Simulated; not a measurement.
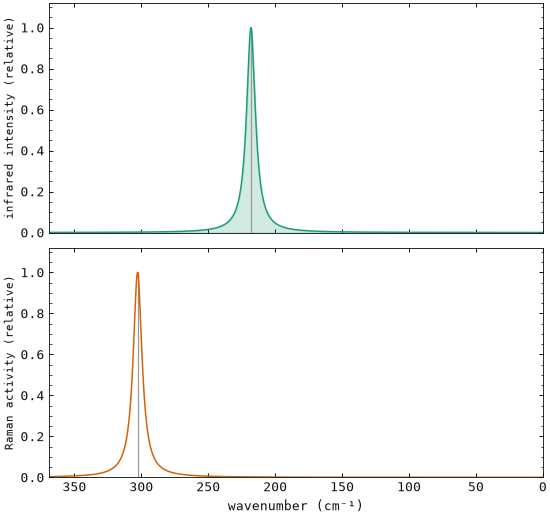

Figure. Infrared and Raman spectrum of the zone-centre phonons for CdF₂, space group Fm-3m (No. 225) (cell built by us, not taken from a database). Lines are broadened by Lorentzians of 8 cm⁻¹ full width; each panel is scaled to its strongest line. These are zero-field (TO) frequencies; inactive modes don't show.

The strongest infrared line is at 218.1 cm⁻¹, the only infrared-active level. The strongest Raman line is at 302.8 cm⁻¹, the only Raman-active level. No mode is active in both spectra, the mutual exclusion of a crystal with an inversion centre.

Calculation: static Raman activity and infrared intensity of zone-centre phonons of an insulator with atoms at rest in the given cell, summed over the level, zero field, imaginary frequencies are negative; plane waves with PAW datasets. Level: LDA, no spin polarisation.

```json
{"setting": "wave cutoff", "value": "420 eV"}
{"setting": "k mesh", "value": "8×8×8"}
{"setting": "occupations", "value": "fixed"}
{"setting": "pressure", "value": "-3.3 GPa"}
```

Structure:
```
Cd F
1.0
     0.00000    2.67310    2.67310
     2.67310    0.00000    2.67310
     2.67310    2.67310    0.00000
Cd F
1 2
Direct
  0.00000 0.00000 0.00000
  0.25000 0.25000 0.25000
  0.75000 0.75000 0.75000
```

Input file:
```
crystal:
  lattice:
    - [0.0, 2.6731, 2.6731]
    - [2.6731, 0.0, 2.6731]
    - [2.6731, 2.6731, 0.0]
  atoms:
    - { symbol: Cd, position: [0.0, 0.0, 0.0] }
    - { symbol: F, position: [0.25, 0.25, 0.25] }
    - { symbol: F, position: [0.75, 0.75, 0.75] }
basis:
  ecutwfc: 420
kpoints:
  mp_grid: { grid: [8, 8, 8] }
hamiltonian:
  xc: lda
scf:
  occupations: { method: fixed }
output:
  eigenvalues: true
phonons:
  method: dfpt
  dielectric: true
  rigid_motions: translations
  raman: true
  eigenvectors: true
```

Run as:
```bash
dft run input.yaml --threads 1 --pin off --max-ram 2560MiB --backend cpu --events-out ev --progress --plain --runs-dir out
```

Timing: the LDA phonon run behind this took 8.8 min of wall time on one thread of Intel Xeon at 2.5 GHz (Skylake/Cascade Lake), with a peak memory of 1.1 GiB. The host was shared, and the program was a development build.
